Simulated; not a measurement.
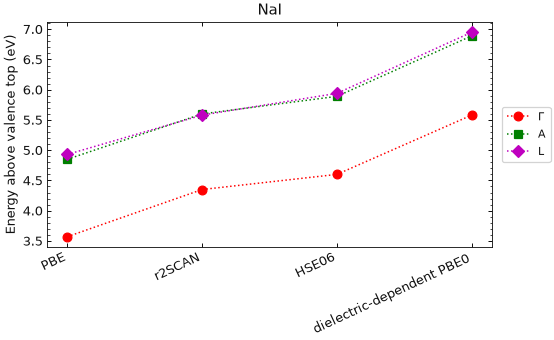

Lowest conduction level at each named k point, counted from the valence-band top at Γ, by several methods on one cell of NiAs-type NaI, space group P6_3/mmc, 4 atoms in the cell, relaxed with r2SCAN; a = 4.505 Å, c = 7.676 Å (hexagonal axes). All runs are without spin-orbit coupling and carry no moments.

| method | program | Γ (eV) | A (eV) | L (eV) |
| --- | --- | --- | --- | --- |
| PBE | unnamed code | 3.57 | 4.85 | 4.93 |
| r2SCAN | unnamed code | 4.35 | 5.60 | 5.58 |
| HSE06 | unnamed code | 4.60 | 5.89 | 5.94 |
| dielectric-dependent PBE0 | unnamed code | 5.58 | 6.89 | 6.95 |

What does G0W0@PBE give? It was run as: PBE, built-in PAW set, 6×6×2 k mesh, 420 eV cutoff, fixed occupations, G0W0 with empty bands 402, screening cutoff 120 eV and frequency treatment contour deformation.

Answer. It starts from PBE, whose row gives 3.57 eV at Γ. G0W0@PBE gives 5.51 eV at Γ, 6.84 eV at A and 6.92 eV at L, which is +1.94 eV from PBE at Γ.

Does G0W0@PBE shift these levels rigidly from PBE?

Answer. The shifts are +1.94 eV at Γ, +1.99 eV at A and +1.99 eV at L, and at points that aren't plotted +1.94 eV (M), +2.07 eV (K) and +1.93 eV (H): over the named points that both runs hold, a spread of 0.14 eV on a mean of 1.98 eV, so one shift describes them well.

How do the methods rank at Γ?

Answer. From low to high: PBE 3.57, r2SCAN 4.35, HSE06 4.60, G0W0@PBE 5.51, dielectric-dependent PBE0 5.58 eV. Too close to rank are G0W0@PBE against dielectric-dependent PBE0.

Settings. PBE: built-in PAW set, 6×6×4 k mesh, 420 eV cutoff, Fermi-Dirac smearing of 0.02 eV. r2SCAN: built-in PAW set, 6×6×4 k mesh, 500 eV cutoff, fixed occupations. HSE06: built-in PAW set, 6×6×2 k mesh, 420 eV cutoff, fixed occupations. dielectric-dependent PBE0: built-in PAW set, 6×6×2 k mesh, 420 eV cutoff, fixed occupations.

These are five of the 7 methods that were run on this cell. Spin-orbit coupling is left out, which matters for I. The usual form of NaI is rocksalt. r2SCAN, HSE06 and dielectric-dependent PBE0: the PAW data sets were made with another functional. LDA, GGA and most meta-GGA functionals understate gaps. HSE06 and dielectric-dependent PBE0: the k mesh is thin for exact exchange. G0W0@PBE: the k mesh is thin for GW. The GW values are at finite bands, cutoffs and mesh, short of the basis limit.

Timing: 5 timed runs behind this (inputs of 4 atoms) took 16 s to 14 min of wall time each (median 4.9 min), on 2 threads of Intel Xeon at 2.5 GHz (Skylake/Cascade Lake). For example: PBE band structure, 16 s; r2SCAN single point, 16 s; HSE06 single point, 4.9 min. Launch command: `dft run input.yaml --threads 2 --pin off --max-ram 2211MiB --backend cpu --events-out ev --progress --plain --runs-dir out`. The times give a sense of scale, and aren't a controlled comparison. The hosts were shared with other jobs. The program was a development build.
